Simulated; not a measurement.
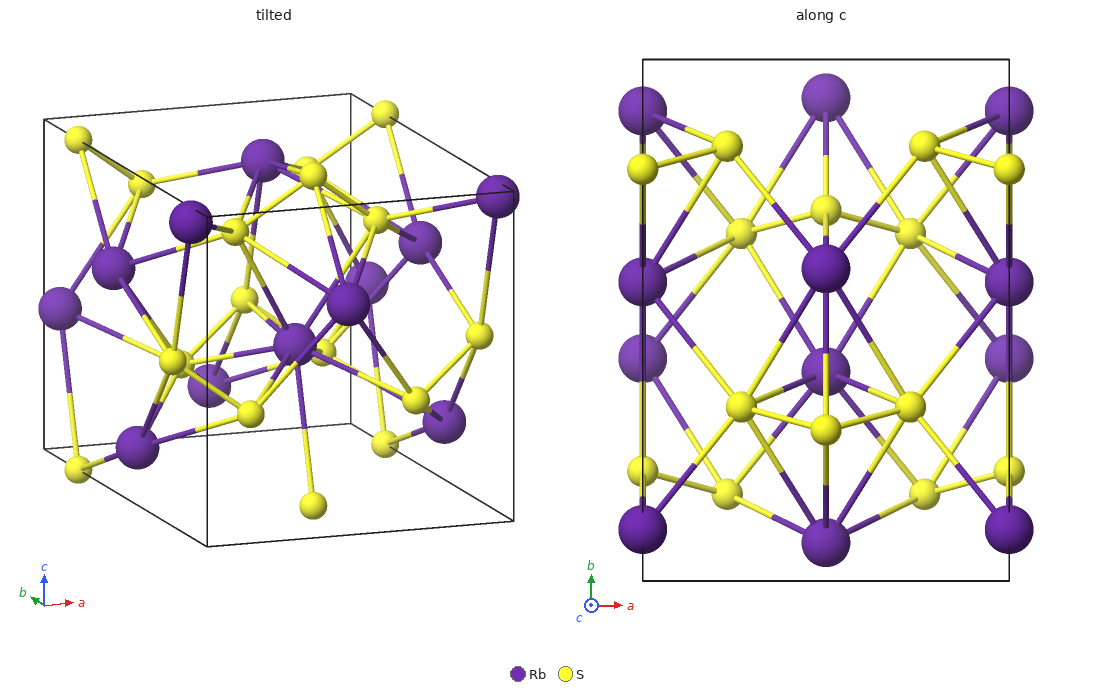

Ball-and-stick representation of a periodic structure, projected slightly off an axis and along the c axis. The parallelepiped is the conventional unit cell. Cell: a = 7.68 Å, b = 10.93 Å, c = 7.94 Å, α = 90.00°, β = 90.00°, γ = 90.00°.

Provenance: a generated cell, made by putting these elements into a known structure type (the compound may or may not exist in this form); not relaxed. It went into a calculation with the program.

In words:

Answer. This is Rb₂S₃. Space group: Cmc2_1 (No. 36). Lattice: base-centred orthorhombic. The cell comprises 4 formula units: 8 Rb, 12 S.

Results below were computed with an electronic-structure code, DFT, PAW plane waves, PBE; the settings were a basis cut at 420 eV, k-points about 0.25 Å⁻¹ apart, Gaussian smearing of 0.028 eV, no spin polarisation.

Is the electronic structure metallic or gapped?

Answer. A semiconductor at this level, with a gap of 0.99 eV on the k-mesh.

State the Bader charges by element.

Answer. Rb +0.81 e; S -0.70 to -0.22 e.

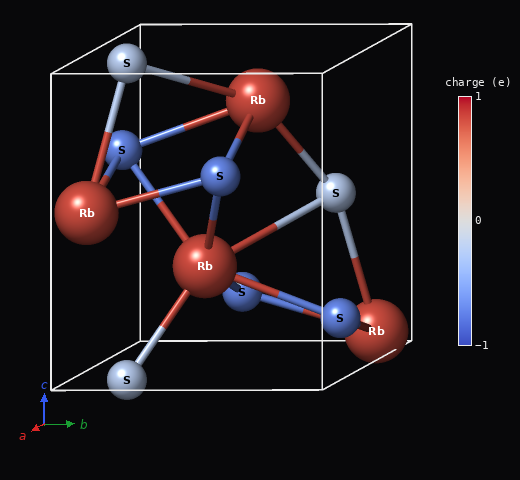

The atoms coloured by those charges. The run's cell of 10 atoms is drawn, so axes and origin can differ from the first picture.

Do the forces and the stress vanish for this geometry?

Answer. No. The largest force is 1.90 eV/Å, on S. The pressure is -2.6 GPa, so the cell would contract. The stress isn't hydrostatic: its largest component is 3.8 GPa in size.

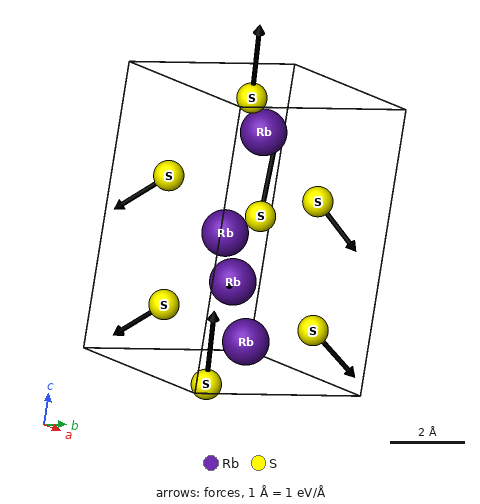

The forces as arrows. The run's cell of 10 atoms is drawn, so axes and origin can differ from the first picture.

Timing: the run behind this (10 atoms in its input) took 2 min (wall time) on one thread (processor not recorded). The program was a development build.
